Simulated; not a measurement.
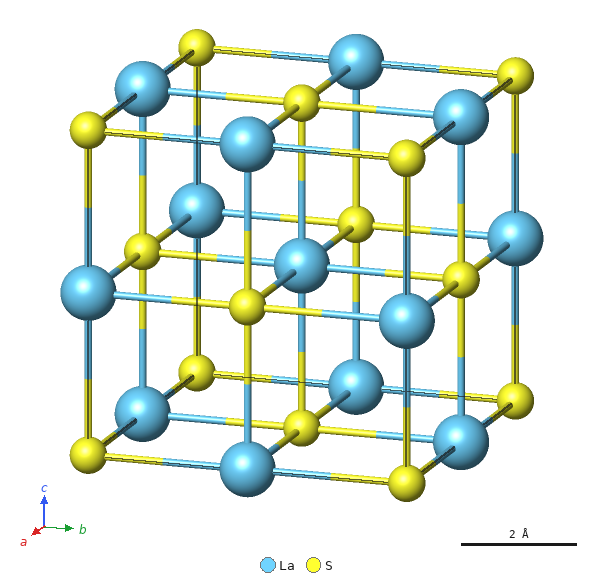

Ball-and-stick representation of a periodic structure, projected slightly off an axis. One conventional unit cell is framed, with atoms on its boundary repeated. Cell: a = 5.89 Å, b = 5.89 Å, c = 5.89 Å, α = 90.00°, β = 90.00°, γ = 90.00°.

The starting point was a structure type known for this compound. Earlier steps of the study may have refined or changed the cell and positions. It was the input of a calculation with the program.

**What is this?**

Chemical formula LaS. Space group: Fm-3m (No. 225). Lattice: face-centred cubic. Prototype: rock salt (NaCl type). The cell comprises 4 formula units: 4 La, 4 S. La is linked to six S in an octahedral arrangement at about 2.9 Å. Each S has six La in an octahedral arrangement at about 2.9 Å. The bonds build a three-dimensional framework.

Electronic-structure method: unnamed code, DFT r2SCAN, scalar-relativistic, plane waves, PAW. Parameters: cutoff 500 eV, k-points about 0.18 Å⁻¹ apart, Gaussian smearing of 0.05 eV, no spin polarisation.

**What is the band gap, if any?**

No gap: in this calculation bands cross the Fermi level.

**What Bader charges do the atoms carry?**

La +1.58 e; S -1.58 e.

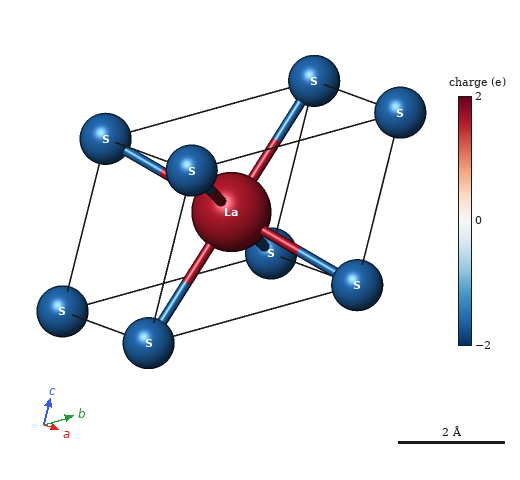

The atoms coloured by those charges. The run's cell of 2 atoms is drawn, so axes and origin can differ from the first picture.

**Is this an equilibrium geometry for the method given?**

Yes. All forces vanish to within 0.01 eV/Å. The pressure is 0.0 GPa, close to zero.

Timing: a run of the r2SCAN single point behind this (2 atoms in its input) took 7 s (wall time) on 2 threads of Intel Xeon 6975P-C (Granite Rapids), with a peak memory of 0.56 GiB. The command was `dft run input.yaml --threads 2 --pin off --max-ram 3072MiB --backend cpu --events-out ev --progress --plain --runs-dir out`. The host was shared with other jobs. The program was a development build.
